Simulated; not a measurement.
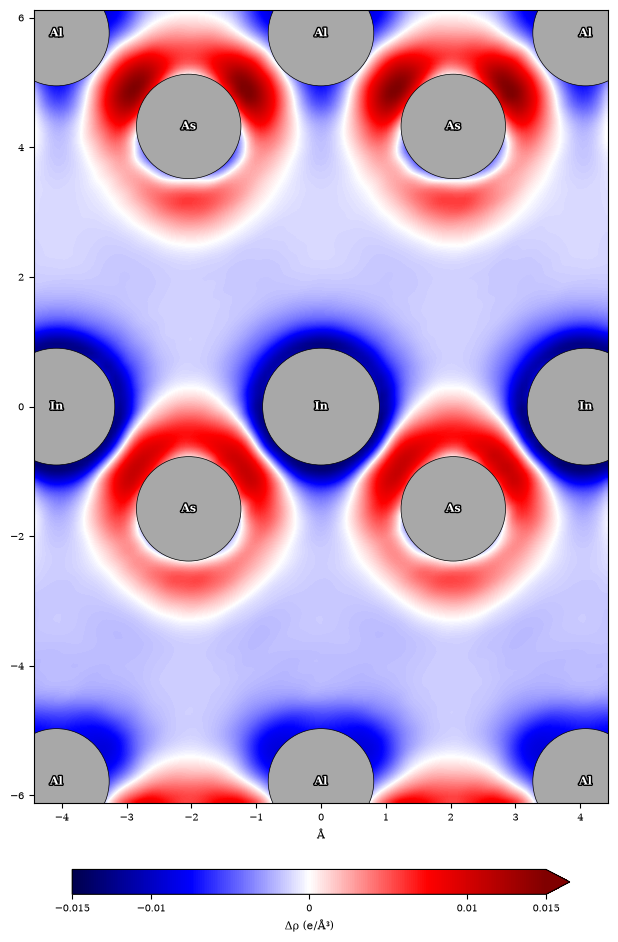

Al3InAs4. Difference of the valence pseudo-densities of two functionals at the same geometry, on the (11̄0) plane of the calculation cell: r2SCAN less PBEsol.

Both computed with an electronic-structure code (plane waves, PAW), on the same k-point mesh. Grey discs cover the atomic cores.

```cif
data_structure
_symmetry_space_group_name_H-M 'P 1'
_symmetry_Int_Tables_number 1
_cell_length_a 8.1653
_cell_length_b 8.1653
_cell_length_c 8.1646
_cell_angle_alpha 60.003
_cell_angle_beta 60.003
_cell_angle_gamma 60.022
_cell_volume 385.00
loop_
_atom_site_label
_atom_site_type_symbol
_atom_site_fract_x
_atom_site_fract_y
_atom_site_fract_z
_atom_site_occupancy
In1 In 0.50071 0.00071 0.99929 1
In2 In 0.50071 0.00071 0.49929 1
Al1 Al 0.50088 0.49887 0.00012 1
Al2 Al 0.50088 0.49887 0.50012 1
Al3 Al 0.99887 0.00088 0.00012 1
Al4 Al 0.99887 0.00088 0.50012 1
Al5 Al 0.99985 0.49985 0.00015 1
Al6 Al 0.99985 0.49985 0.50015 1
As1 As 0.36990 0.39058 0.86976 1
As2 As 0.36990 0.39058 0.36976 1
As3 As 0.36408 0.86408 0.88592 1
As4 As 0.36408 0.86408 0.38592 1
As5 As 0.87513 0.37513 0.87487 1
As6 As 0.87513 0.37513 0.37487 1
As7 As 0.89058 0.86990 0.86976 1
As8 As 0.89058 0.86990 0.36976 1
```

### What does the difference map show?

Against PBEsol, r2SCAN gives less density around In (−0.010 e/Å³ on average at 1.1 Å from the nucleus), more density around As (+0.005 e/Å³ on average at 1.0 Å from the nucleus) and a change of +0.006 e/Å³ at the midpoint of In–As and +0.012 e/Å³ at the midpoint of Al–As.

Run times: of two timed runs behind this (inputs of 16 atoms), the shorter took 26 s of wall time and the longer 49 s, on 4 threads of Arm Neoverse V1. Launch command: `dft run input.yaml --threads 4 --pin off --max-ram 10240MiB --backend cpu --events-out ev --progress --plain --runs-dir out`. The hosts were shared, so the times are rough. The program was a development build.
